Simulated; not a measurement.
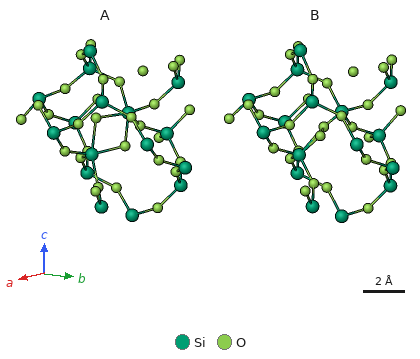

Two geometries of a defect cell of composition Si$_{24}$O$_{49}$ (cell charge −1), drawn at one scale. One is the start of a relaxation, the other its converged end. A ball-and-stick model of the atoms within 5.0 Å of the atom that moves most (axes of the cell of the calculation (origin shifted)), seen from a free direction.

Method: DFT, PBEsol, PAW, plane waves. (plane-wave cutoff 420 eV; k-point mesh 1 × 1 × 1; mesh shifted by (0.25, 0.25, 0.25); collinear spin; atoms relaxed in a fixed cell; force threshold 0.03 eV/Å; at most 80 steps)

> Which of the two is the end point?

Structure A is the relaxed one. An O atom moves most: 1.08 Å along [3 −1 2]. Largest moves by element: O 1.08 Å, Si 0.21 Å. The lattice vectors keep their values. Some distances before and after: O–O 1.426 → 2.007 Å, O–Si 1.175 → 1.707 Å, O–Si 2.210 → 1.827 Å, O–Si 1.914 → 1.812 Å. New near contacts form, among them: O–Si (2.21 → 1.83 Å). Bond angles that change, for instance: Si–O–Si 169.5° → 105.4°, O–Si–O 115.0° → 159.9°, O–Si–O 95.4° → 132.0°. After 21 geometry steps the energy has fallen by 15.711 eV per cell of the calculation. Largest force component: 45 eV/Å at the start, 0.0091 eV/Å at the end. Cost: 30 s on 1 × NVIDIA GB300 Max-Q with 8 threads of Arm Neoverse-V2, peak memory 1.9 GiB.

Limits of the set-up: the cell is charged, on a uniform background, and energies carry no finite-size correction.
